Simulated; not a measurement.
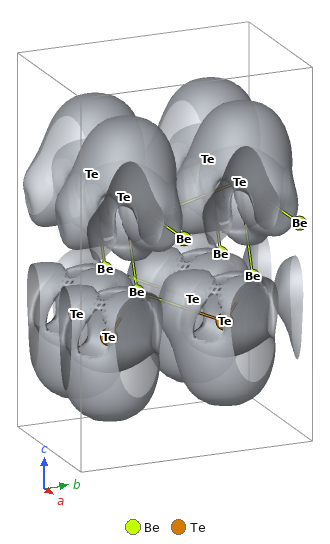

BeTe (slab). Isosurface of the ELF at 0.6 (grey), seen slightly off an axis. Only the valence region is drawn (cores and ρ < 0.01 e/Å³ removed). Sticks mark near contacts.

Method: DFT PBE+D3(BJ), scalar-relativistic, plane waves, PAW.

Core electrons are frozen (PAW), and the valence fields are smoothed inside the atomic spheres.

### What do the ELF domains correspond to?

The surface consists of two regions wrapped around Te (the valence shell of each), counted in one cell of 4 atoms. Counts are for one cell; the picture repeats the cell along the surface.

Values along some short contacts:
Be–Te (2.46 Å): the ELF peaks at about 0.85 between the atoms (a covalent bond). Be–Te (2.56 Å): the ELF peaks at about 0.70 in the valence shell of Te, 1.4 Å from its nucleus, and is about 0.70 at the midpoint.

The PBE+D3(BJ) relaxation behind this (4 atoms in its input) took 1.8 min of wall time on one thread of Arm Neoverse V1, with a peak memory of 0.5 GiB. The host was shared with other jobs. The program was a development build.
